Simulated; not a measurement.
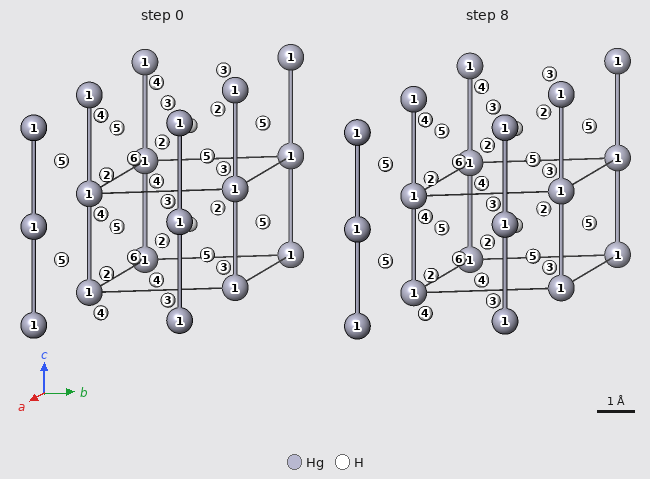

The structure of solid HgH5 (a generated structure, set up in P6/mmm) before (left) and after (right) a relaxation, at one scale.

The picture is a ball-and-stick view of the cell of the calculation, repeated 2 × 1 × 2 with one cell outlined, seen slightly off an axis.

Computed with DFT PBE, scalar-relativistic, plane waves, PAW.

The input:
```yaml
crystal:
  lattice:
    - [4.0858701984, 0.0, 0.0]
    - [-2.0429350992, 3.5384673884, 0.0]
    - [0.0, 0.0, 2.8241726983]
  atoms:
    - { symbol: Hg, position: [0.0, 0.0, 0.0] }
    - { symbol: H, position: [0.0, 0.5, 0.5] }
    - { symbol: H, position: [0.3333333333, 0.6666666667, 0.0] }
    - { symbol: H, position: [0.6666666667, 0.3333333333, 0.0] }
    - { symbol: H, position: [0.5, 0.0, 0.5] }
    - { symbol: H, position: [0.5, 0.5, 0.5] }
basis:
  ecutwfc: 420
kpoints:
  mp_grid: { grid: [12, 12, 14] }
hamiltonian:
  xc: pbe
scf:
  occupations: { method: gaussian, width: 0.1 }
output:
  forces: true
  stress: true
  eigenvalues: true
  write_density: true
  write_potential: true
  elf: true
  volumetric_format: npy
relax:
  adjacent_minimum: "off"
  f_tol: 0.01
  max_steps: 80
  cell: { stress_tol: 0.05 }
```

Launched with:
```bash
dft run input.yaml --threads 1 --pin off --max-ram 2048MiB --backend cpu --events-out ev --progress --plain --runs-dir out
```

Q: Summarise the run.

A: No atom moves by more than 0.005 Å relative to the cell. Cell: a = b 4.086 → 4.136 Å (+1.2 %), c 2.824 → 2.769 Å (−2.0 %). Volume +0.5 %. Among the contacts that change: Hg1–Hg1 2.824 → 2.769 Å. The space group stays P6/mmm (No. 191). After 4 accepted moves (8 points after the start) the energy has fallen by 0.9 meV per atom. All forces vanish by symmetry, so only the cell relaxes. The pressure goes from −0.09 to 0.01 GPa. The line search rejected the trial steps at points 2, 3, 5 of the run, counted from 0. At 1 point the geometry stayed and the basis and grid were re-selected for the new cell (energy shift of 0.1 meV per atom at most each time). The run took 55 s on 1 thread of Arm Neoverse V1, with other jobs on the host, peak memory 0.39 GiB.
